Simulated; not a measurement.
# Band-structure calculation, with input and output: Ga4AsP3

System: Ga4AsP3 (P-4m2, 8 atoms in the cell).
Method: DFT, PBE with spin-orbit coupling, plane waves, PAW.

The structure was built on a prototype by a generator; it need not be a known phase. The geometry comes from this level: r2SCAN. Figures and captions count atoms from 1; the log counts them from 0 in places.

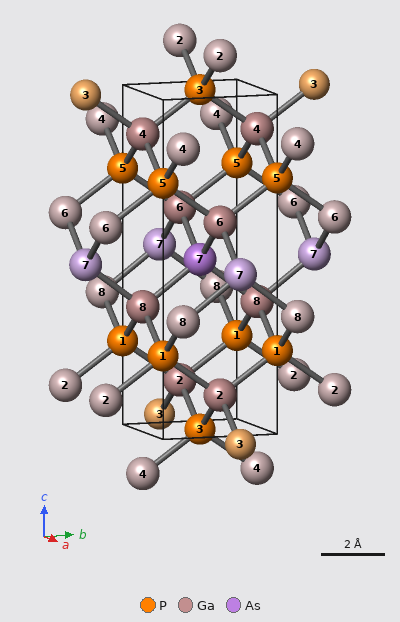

*The input geometry (ball-and-stick view of the cell of the calculation, seen slightly off an axis; neighbours outside the cell are drawn fainter; atoms are numbered from 1 in the order of the input). An atom can appear more than once, as a periodic image.*

## Input file
```yaml
crystal:
  lattice:
    - [3.8939028371, 0.0, 0.0]
    - [0.0, 3.8939028371, 0.0]
    - [0.0, 0.0, 10.9986681304]
  atoms:
    - { symbol: P, position: [0.0, 0.0, 0.2457075641] }
    - { symbol: Ga, position: [0.0, 0.5, 0.1227669783] }
    - { symbol: P, position: [0.5, 0.5, 0.0] }
    - { symbol: Ga, position: [0.5, 0.0, 0.8772330217] }
    - { symbol: P, position: [0.0, 0.0, 0.7542924359] }
    - { symbol: Ga, position: [0.0, 0.5, 0.631573043] }
    - { symbol: As, position: [0.5, 0.5, 0.5] }
    - { symbol: Ga, position: [0.5, 0.0, 0.368426957] }
kpoints:
  mp_grid: { grid: [6, 6, 2] }
  band_path:
    path:
      - [0.0, 0.0, 0.0]
      - [0.0, 0.5, 0.0]
      - [0.5, 0.5, 0.0]
      - [0.0, 0.0, 0.5]
      - [0.0, 0.5, 0.5]
      - [0.5, 0.5, 0.5]
    npoints: 1
hamiltonian:
  xc: pbe
scf:
  occupations: { method: fixed }
  n_extra_bands: 12
magnetization:
  noncollinear: true
  spin_orbit: true
output:
  forces: true
  stress: true
  eigenvalues: true
  write_density: true
  write_potential: true
  elf: true
  volumetric_format: npy
```

Run on 4 threads of Arm Neoverse V1, 24 GiB of memory available, shared host.

Run as:
```bash
dft run input.yaml --threads 4 --pin off --max-ram 6451MiB --backend cpu --events-out ev --progress --plain --runs-dir out
```

## What the program printed
```
scf.n_extra_bands = 12 over 82 filled bands (N_el = 82.0): the run solves 94 bands
Engine: dft, aarch64-unknown-linux-gnu
Pseudopotentials: kind: paw_fr
Pseudopotential: P, paw_fr, valence charge 5, recommended cutoff 420 eV (normal), P.paw#standard-fr
Pseudopotential: Ga, paw_fr, valence charge 13, recommended cutoff 420 eV (normal), Ga.paw#standard-fr
Pseudopotential: As, paw_fr, valence charge 15, recommended cutoff 420 eV (normal), As.paw#standard-fr
Functional definition: PBE
  parameter kappa = 0.804
  parameter beta = 0.06672455060314922
  exchange = pbe_x(kappa = kappa, mu = beta*pi^2/3)
  correlation = pbe_c(beta = beta)
non-collinear run that drives no moment, with spin-orbit: no starting moment large enough to seed its density (crystal.atoms[].spin), no starting occupations that ask for one, no magnetisation constraint and no magnetic field, so the semilocal B_xc is pinned to zero
Crystal: 8 atoms, lattice volume = 166.767 Å³
Basis set: ecut = 420 eV, 3325 PW (Γ), exchange–correlation on 54×54×150 points (8 copies of the dense FFT grid, shifted against one another)
Bands: 94, of which v1, the nominal top of the filled ones, is band 82 counted from 1 (81 counted from 0)
Symmetry: 8 space group operations + 8 with time reversal
Magnetic group: BNS 115.284 (UNI 944), of the structure as read, at distance tolerance 5.5e-5 Å
k-points: 20 of 72
Projection manifold: j_resolved (fully-relativistic pseudo-atomic orbitals)
Non-local potential: P, projectors of the file, l = 0: 2, l = 1: 4, l = 2: 4
Non-local potential: Ga, projectors of the file, l = 0: 2, l = 1: 4, l = 2: 6, l = 3: 2
Non-local potential: As, projectors of the file, l = 0: 2, l = 1: 4, l = 2: 6, l = 3: 2
PAW form: soft (Blöchl's): semilocal exchange-correlation on the pseudo side does not see the compensation charge
PAW one-centre angular grid: P, 110 points (default); XC on 64 Gauss nodes
PAW one-centre angular grid: Ga, 590 points (default); XC on 64 Gauss nodes
PAW one-centre angular grid: As, 590 points (default); XC on 64 Gauss nodes
Initial density: superposition of atomic densities (chi_scale 0.1, normalization cell, long waves kept (reshape's long-wave potential 0.24 eV rms))
Initial wavefunctions: pseudopotential atomic-orbital guess
Functional: x = pbe(κ = 0.804, μ = 0.2195149727645171), c = pbe(β = 0.06672455060314922)
SCF iter   1: F=—  HF=-22259.532624 eV  |F-HF|=—  |Δ(HF+E_count)|=         —  Δρ=4.20e-2  dr2=3.11e0  dr2_m=0.00e0 (ungated)  ethr=3.10e-3  |M|=0.00e0 ∫|m|=0.00e0 μB  |m|>n=0.0e0 m-floor=0.0e0 τ_xc=0.0e0  β_m=0.30  ⟨swp⟩=5.2  Hψ=7940  notcnv=0  defer=113
preconditioner: auto → Resta (q_TF=auto, 2.424 Å⁻¹)  ε∞=4.3  [insulator: Δε(μ)=1.197 eV  Ē_g=13.468 eV  n_scr=48 (ndim 8)  ℏωp=24.4 eV  f_vac=0.000  ε∞_Penn≈4.3]
spin=Noncollinear: Resta preconditioning applied to the charge; magnetization (m_x, m_y, m_z) channels mix plain (no charge-response kernel on spin).
SCF iter   2: F=—  HF=-22259.143301 eV  |F-HF|=—  |Δ(HF+E_count)|=   3.89e-1  Δρ=3.07e-2  dr2=1.46e0  dr2_m=0.00e0 (ungated)  ethr=3.10e-3  |M|=0.00e0 ∫|m|=0.00e0 μB  |m|>n=0.0e0 m-floor=0.0e0 τ_xc=0.0e0  β_m=0.64  ⟨swp⟩=1.8  Hψ=2260  notcnv=0  defer=129
SCF iter   3: F=—  HF=-22258.869456 eV  |F-HF|=—  |Δ(HF+E_count)|=   2.74e-1  Δρ=5.34e-3  dr2=5.53e-2  dr2_m=0.00e0 (ungated)  ethr=1.78e-3  |M|=0.00e0 ∫|m|=0.00e0 μB  |m|>n=0.0e0 m-floor=0.0e0 τ_xc=0.0e0  β_m=0.75  ⟨swp⟩=2.9  Hψ=2503  notcnv=0  defer=143
SCF iter   4: F=—  HF=-22258.876172 eV  |F-HF|=—  |Δ(HF+E_count)|=   6.72e-3  Δρ=1.51e-3  dr2=5.64e-3  dr2_m=0.00e0 (ungated)  ethr=6.75e-5  |M|=0.00e0 ∫|m|=0.00e0 μB  |m|>n=0.0e0 m-floor=0.0e0 τ_xc=0.0e0  β_m=0.70  ⟨swp⟩=2.7  Hψ=3929  notcnv=0  defer=158
SCF iter   5: F=—  HF=-22258.877340 eV  |F-HF|=—  |Δ(HF+E_count)|=   1.17e-3  Δρ=9.57e-4  dr2=1.32e-3  dr2_m=0.00e0 (ungated)  ethr=6.87e-6  |M|=0.00e0 ∫|m|=0.00e0 μB  |m|>n=0.0e0 m-floor=0.0e0 τ_xc=0.0e0  β_m=0.81  ⟨swp⟩=2.8  Hψ=3536  notcnv=0  defer=160
SCF iter   6: F=—  HF=-22258.879068 eV  |F-HF|=—  |Δ(HF+E_count)|=   1.73e-3  Δρ=3.43e-4  dr2=1.93e-4  dr2_m=0.00e0 (ungated)  ethr=1.61e-6  |M|=0.00e0 ∫|m|=0.00e0 μB  |m|>n=0.0e0 m-floor=0.0e0 τ_xc=0.0e0  β_m=0.70  ⟨swp⟩=2.0  Hψ=3300  notcnv=0  defer=160
SCF iter   7: F=—  HF=-22258.879102 eV  |F-HF|=—  |Δ(HF+E_count)|=   3.39e-5  Δρ=9.29e-5  dr2=1.44e-5  dr2_m=0.00e0 (ungated)  ethr=2.35e-7  |M|=0.00e0 ∫|m|=0.00e0 μB  |m|>n=0.0e0 m-floor=0.0e0 τ_xc=0.0e0  β_m=0.70  ⟨swp⟩=2.0  Hψ=3489  notcnv=0  defer=160
SCF iter   8: F=—  HF=-22258.879079 eV  |F-HF|=—  |Δ(HF+E_count)|=   2.33e-5  Δρ=2.87e-5  dr2=9.03e-7  dr2_m=0.00e0 (ungated)  ethr=1.76e-8  |M|=0.00e0 ∫|m|=0.00e0 μB  |m|>n=0.0e0 m-floor=0.0e0 τ_xc=0.0e0  β_m=0.84  ⟨swp⟩=2.8  Hψ=3585  notcnv=0  defer=155
SCF iter   9: F=—  HF=-22258.879083 eV  |F-HF|=—  |Δ(HF+E_count)|=   4.19e-6  Δρ=1.29e-5  dr2=1.52e-7  dr2_m=0.00e0 (ungated)  ethr=1.10e-9  |M|=0.00e0 ∫|m|=0.00e0 μB  |m|>n=0.0e0 m-floor=0.0e0 τ_xc=0.0e0  β_m=0.74  ⟨swp⟩=3.0  Hψ=3396  notcnv=0  defer=157
SCF iter  10: F=-22258.879083 eV  HF=-22258.879083 eV  |F-HF|=2.45e-8  |Δ(HF+E_count)|=   1.56e-7  Δρ=3.45e-6  dr2=2.32e-8  dr2_m=0.00e0 (ungated)  ethr=1.22e-10  |M|=0.00e0 ∫|m|=0.00e0 μB  |m|>n=0.0e0 m-floor=0.0e0 τ_xc=0.0e0  ⟨swp⟩=18.1  Hψ=15559  notcnv=0
SCF 1 converged in 10 iterations: F = -22258.879083 eV  dr2 = 2.32e-8
  greatest PAW one-centre occupation: 0.999 electrons in one spin orbital (limit 2), on the As atom at site 6 (counted from 0), in its partial waves of l = 2
```

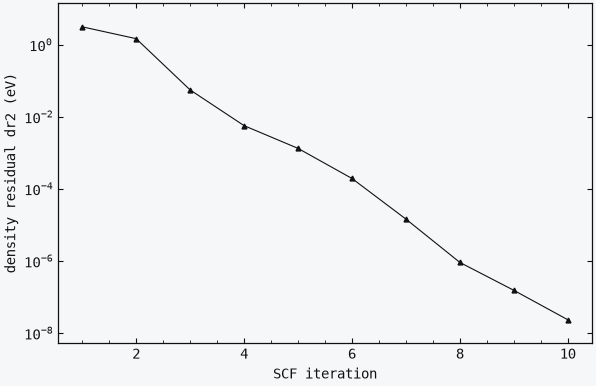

*Convergence of the self-consistent field: density residual dr2 against the SCF iteration.*

The residual falls at every step.

```
NSCF: frozen V_eff on 6 k-points
SCF converged after 10 iterations
Magnetization: |M| = 0.0000 μB,  M = (+0.0000, +0.0000, +0.0000) μB
Absolute magnetization: 0.0000 μB (∫|m|)
  site 0: m = (+0.0000, +0.0000, +0.0000) μB, |m| = 0.0000 μB  (R = 0.98 Å)
  site 1: m = (+0.0000, +0.0000, +0.0000) μB, |m| = 0.0000 μB  (R = 0.98 Å)
  site 2: m = (+0.0000, +0.0000, +0.0000) μB, |m| = 0.0000 μB  (R = 0.98 Å)
  site 3: m = (+0.0000, +0.0000, +0.0000) μB, |m| = 0.0000 μB  (R = 0.98 Å)
  site 4: m = (+0.0000, +0.0000, +0.0000) μB, |m| = 0.0000 μB  (R = 0.98 Å)
  site 5: m = (+0.0000, +0.0000, +0.0000) μB, |m| = 0.0000 μB  (R = 0.98 Å)
  site 6: m = (+0.0000, +0.0000, +0.0000) μB, |m| = 0.0000 μB  (R = 1.00 Å)
  site 7: m = (+0.0000, +0.0000, +0.0000) μB, |m| = 0.0000 μB  (R = 0.98 Å)
Free energy (F): -22258.879083 eV
Harris-Foulkes:  -22258.879083 eV  (|F-HF|=2.45e-8)
Internal energy: -22258.879083 eV  (E = F + TS)
E sigma→0 (E₀):  -22258.879083 eV
Fermi energy:    7.457191 eV
--- Per-component energies (eV) ---
  E_band       = -491.164523
  E_kinetic    = 778.262227
  E_local      = -11118.729723  (includes V_loc(G=0)·N_el)
  E_nonlocal   = 1131.487022
  E_hartree    = 5324.932186
  E_xc         = -540.720848
  E_vxc        = -494.466279  (∫ρ·V_xc dr)
  E_paw        = -11500.935715  (= ΣΔE_a)
  E_vpaw       = -1437.585016  (= ΣTr[D̂ρ^β])
  E_aug_tail   = -0.000378  (compensation charges beyond the density's cutoff)
  E_ewald      = -6333.173855
  E_smearing   = -0.000000  (= −TS)
  E_closure    = 0.000000  (closes the sum)
  Σ components = -22258.879083   (vs F -22258.879083, Δ=0.00e0)
--- Forces (eV/Å), atoms counted from 1 ---
  atom   1  P      0.00000000     0.00000000    -0.00591684
  atom   2  Ga     0.00000000     0.00000000    -0.00192437
  atom   3  P      0.00000000     0.00000000     0.00000000
  atom   4  Ga    -0.00000000     0.00000000     0.00192437
  atom   5  P      0.00000000     0.00000000     0.00591684
  atom   6  Ga     0.00000000     0.00000000     0.05682340
  atom   7  As    -0.00000000     0.00000000     0.00000000
  atom   8  Ga    -0.00000000     0.00000000    -0.05682340
  max |Σ_I F_I| component: 4.04e-28 eV/Å
--- Stress (GPa, compression-positive) ---
        2.546107       0.000000      -0.000000
        0.000000       2.546107       0.000000
       -0.000000       0.000000       2.521978
  P = ⅓ Tr σ = 2.5381 GPa (25.381 kbar)
--- Band table (eV; the first three rows and the last of 20) ---
  k-point 0: bands = ["-27.9122", "-27.9122", "-27.9054", "-27.9054", "-27.1868", "-27.1868", "-27.1841", "-27.1841", "-27.1755", "-27.1755", "-7.5150", "-7.5150", "-7.4938", "-7.4938", "-7.4833", "-7.4833", "-7.4773", "-7.4773", "-7.4634", "-7.4634", "-7.4605", "-7.4605", "-7.4419", "-7.4419", "-7.4303", "-7.4303", "-7.0708", "-7.0708", "-7.0653", "-7.0653", "-7.0462", "-7.0462", "-7.0373", "-7.0373", "-7.0003", "-7.0003", "-7.0000", "-7.0000", "-6.9915", "-6.9915", "-6.9841", "-6.9841", "-6.9697", "-6.9697", "-6.9688", "-6.9688", "-6.9670", "-6.9670", "-6.9554", "-6.9554", "-5.1748", "-5.1748", "-4.2229", "-4.2229", "-4.0954", "-4.0954", "-2.3135", "-2.3135", "0.6156", "0.6156", "3.5543", "3.5543", "3.6418", "3.6418", "4.6424", "4.6424", "4.6517", "4.6517", "5.5462", "5.5462", "5.5549", "5.5549", "5.7964", "5.7964", "5.8448", "5.8448", "7.2801", "7.2801", "7.4284", "7.4284", "7.4572", "7.4572", "8.8232", "8.8232", "8.9705", "8.9705", "9.0561", "9.0561", "9.4059", "9.4059", "9.6490", "9.6490", "10.8866", "10.8866"]
  k-point 1: bands = ["-27.9122", "-27.9122", "-27.9054", "-27.9054", "-27.1867", "-27.1867", "-27.1841", "-27.1841", "-27.1755", "-27.1755", "-7.5134", "-7.5134", "-7.4991", "-7.4991", "-7.4777", "-7.4777", "-7.4770", "-7.4770", "-7.4642", "-7.4642", "-7.4624", "-7.4624", "-7.4413", "-7.4413", "-7.4305", "-7.4305", "-7.0709", "-7.0709", "-7.0652", "-7.0652", "-7.0462", "-7.0462", "-7.0366", "-7.0366", "-7.0004", "-7.0004", "-6.9998", "-6.9998", "-6.9944", "-6.9944", "-6.9828", "-6.9828", "-6.9695", "-6.9695", "-6.9686", "-6.9686", "-6.9651", "-6.9651", "-6.9573", "-6.9573", "-4.9548", "-4.9548", "-4.8640", "-4.8640", "-3.1673", "-3.1673", "-2.9724", "-2.9724", "1.6489", "1.6489", "1.6716", "1.6716", "4.7937", "4.7937", "4.8140", "4.8140", "5.0347", "5.0347", "5.0538", "5.0538", "5.6598", "5.6598", "5.7740", "5.7740", "6.5786", "6.5786", "6.5995", "6.5995", "6.8368", "6.8368", "6.9414", "6.9414", "8.8920", "8.8920", "8.9627", "8.9627", "9.7805", "9.7805", "9.8470", "9.8470", "10.0409", "10.0409", "10.4013", "10.4013"]
  k-point 2: bands = ["-27.9122", "-27.9122", "-27.9053", "-27.9053", "-27.1868", "-27.1867", "-27.1840", "-27.1840", "-27.1754", "-27.1754", "-7.5279", "-7.5016", "-7.4994", "-7.4943", "-7.4859", "-7.4813", "-7.4804", "-7.4711", "-7.4671", "-7.4616", "-7.4606", "-7.4532", "-7.4461", "-7.4428", "-7.4346", "-7.4258", "-7.0952", "-7.0764", "-7.0662", "-7.0604", "-7.0499", "-7.0409", "-7.0326", "-7.0257", "-7.0053", "-7.0047", "-7.0029", "-6.9991", "-6.9919", "-6.9897", "-6.9884", "-6.9828", "-6.9750", "-6.9742", "-6.9706", "-6.9700", "-6.9644", "-6.9620", "-6.9587", "-6.9523", "-4.9426", "-4.9417", "-4.0348", "-4.0319", "-3.9051", "-3.9019", "-2.2973", "-2.2958", "0.6981", "0.7118", "2.8194", "2.8293", "2.8760", "2.8883", "3.8633", "3.8724", "4.8365", "4.8380", "5.4687", "5.4804", "5.4895", "5.5074", "5.6699", "5.6715", "5.7375", "5.7749", "5.9464", "5.9562", "6.6918", "6.6984", "7.2966", "7.3006", "9.2172", "9.2192", "9.8257", "9.8285", "9.9792", "9.9892", "10.2107", "10.2121", "10.6716", "10.6748", "11.2898", "11.3527"]
  k-point 19: bands = ["-27.9120", "-27.9120", "-27.9046", "-27.9046", "-27.1865", "-27.1865", "-27.1836", "-27.1836", "-27.1748", "-27.1748", "-7.5349", "-7.5349", "-7.5214", "-7.5214", "-7.4928", "-7.4928", "-7.4917", "-7.4917", "-7.4507", "-7.4507", "-7.4378", "-7.4378", "-7.4326", "-7.4326", "-7.4261", "-7.4261", "-7.1009", "-7.1009", "-7.0878", "-7.0878", "-7.0362", "-7.0362", "-7.0315", "-7.0315", "-6.9959", "-6.9959", "-6.9868", "-6.9868", "-6.9835", "-6.9835", "-6.9804", "-6.9804", "-6.9706", "-6.9706", "-6.9673", "-6.9673", "-6.9540", "-6.9540", "-6.9516", "-6.9516", "-2.5476", "-2.5476", "-2.2099", "-2.2099", "-2.2049", "-2.2049", "-2.1950", "-2.1950", "0.6282", "0.6282", "0.6322", "0.6322", "0.7485", "0.7485", "0.7739", "0.7739", "4.1627", "4.1627", "4.1770", "4.1770", "4.2092", "4.2092", "4.2316", "4.2316", "4.2490", "4.2490", "4.3024", "4.3024", "4.3109", "4.3109", "4.4292", "4.4292", "9.9067", "9.9067", "10.0763", "10.0763", "10.1238", "10.1238", "10.2492", "10.2492", "10.2675", "10.2675", "10.2819", "10.2819"]
```

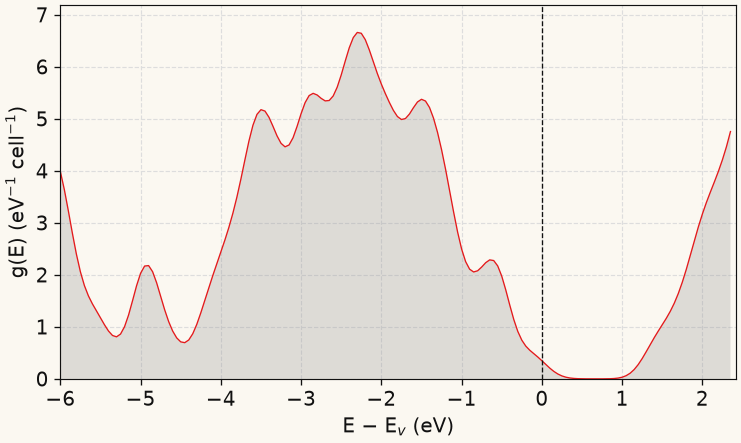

*Density of states (the curve is built from the levels of the k mesh with Gaussians 0.4 eV wide, which also blur the band edges), with energies from the valence-band top.*

There is a gap of 1.37 eV on the k-point mesh. The curves stop near 2.4 eV above the Fermi level, where the computed bands end. Small ripples come from the finite k-point mesh.

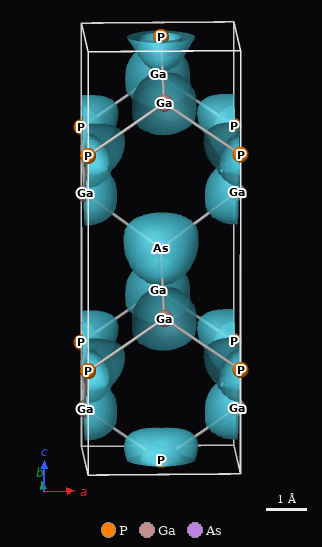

*Isosurface of the valence electron density at 0.6 e/Å³ (cyan), seen at an oblique angle. Sticks mark near contacts. The outline is the cell set on symmetry axes.*

At this value the density breaks into separate islands; it holds about 65 % of the electrons treated as valence (semicore included). It is pinched off along the Ga–P (2.37 Å) and Ga–As (2.43 Å) contacts. On the grid the lowest density along these lines, outside the cores, is 0.52 e/Å³ (Ga–P, 2.37 Å) and 0.5 e/Å³ (Ga–As, 2.43 Å). In a PAW calculation such maps are meaningful between the atoms, not at the nuclei.

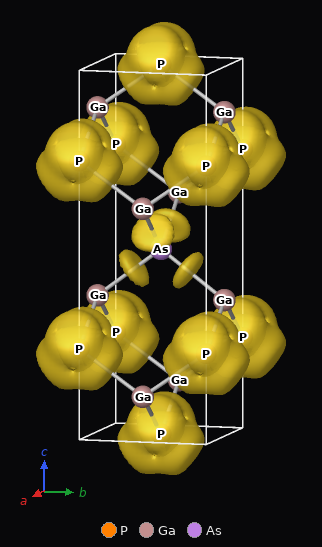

*Isosurface of the electron localisation function at 0.7 (yellow), seen slightly off an axis. Only the valence region is drawn (cores and ρ < 0.01 e/Å³ removed). Sticks mark near contacts. The outline is the cell set on symmetry axes.*

Values along some short contacts: Ga–P (2.37 Å): the ELF is about 0.75 at the midpoint. Ga–As (2.43 Å): the ELF peaks at about 0.80 between the atoms, as expected for localised, shared-pair bonding.

## Results in brief

| quantity | value |
| --- | --- |
| outcome | converged |
| space group (tolerance 0.01 Å) | P-4m2 (115) |
| electrons treated | 82 |
| free energy | −22258.8791 eV |
| Fermi energy | 7.457 eV |
| gap on the k-point mesh | 1.37 eV |
| net moment of the cell | 0.00 μB |
| integrated absolute moment | 0.00 μB |
| pressure | 2.54 GPa |
| largest force (length of the vector) | 0.057 eV/Å |
| wall time | 58 s (CPU time 3.8 min) |
| peak memory | 1.8 GiB |
